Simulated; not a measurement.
```
H
1.0
     3.87852    0.00000    0.00000
     0.00000    6.46134    0.00000
     0.00000    0.00000    5.21609
H
8
Cartesian
  0.0000 2.1335 0.9285
  1.9393 5.3642 0.9285
  0.0000 4.3278 3.5366
  1.9393 1.0971 3.5366
  0.0000 4.3278 4.2876
  1.9393 1.0971 4.2876
  0.0000 2.1335 1.6795
  1.9393 5.3642 1.6795
```

Space group Cmcm; a structure generated by program, which may or may not match a known phase; not relaxed (largest force 0.3 eV/Å).

Method: DFT r2SCAN, scalar-relativistic, plane waves, PAW.

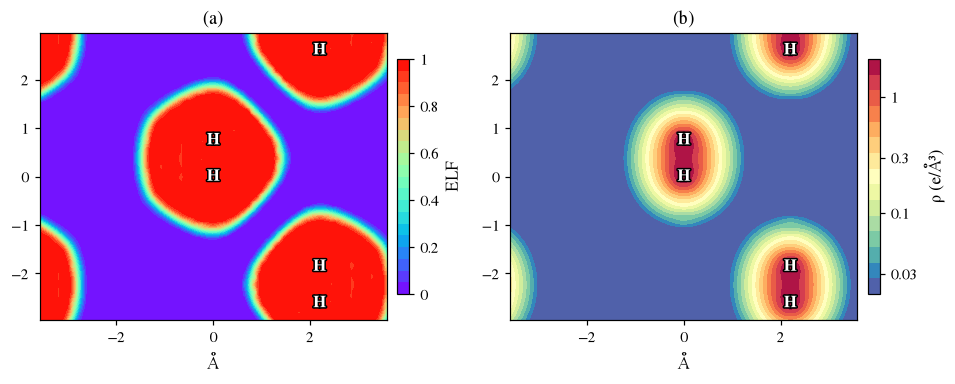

H. (a) electron localisation function; (b) valence pseudo-density on the (100) plane of the conventional cell.

Core electrons are frozen (PAW), and the valence fields are smoothed inside the atomic spheres.

### Read the bonding off the picture.

The section cuts through H sites. H–H (0.75 Å): ρ is about 1.8 e/Å³ halfway; the ELF is about 1 at the midpoint. The density dies away to nearly zero in the voids.

### Metal or insulator at this level of theory?

It is gapped, with a Kohn–Sham gap of 10.0 eV on the k-point mesh (the band edges may lie off the mesh, which would make the gap smaller).

The r2SCAN single point behind this (4 atoms in its input) took 1.7 min (wall time) on one thread of Intel Xeon at 2.5 GHz (Skylake/Cascade Lake), with a peak memory of 0.41 GiB. Command: `dft run input.yaml --threads 1 --pin off --max-ram 2560MiB --backend cpu --events-out ev --progress --plain --runs-dir out`. The host was shared with other jobs. The program was a development build.
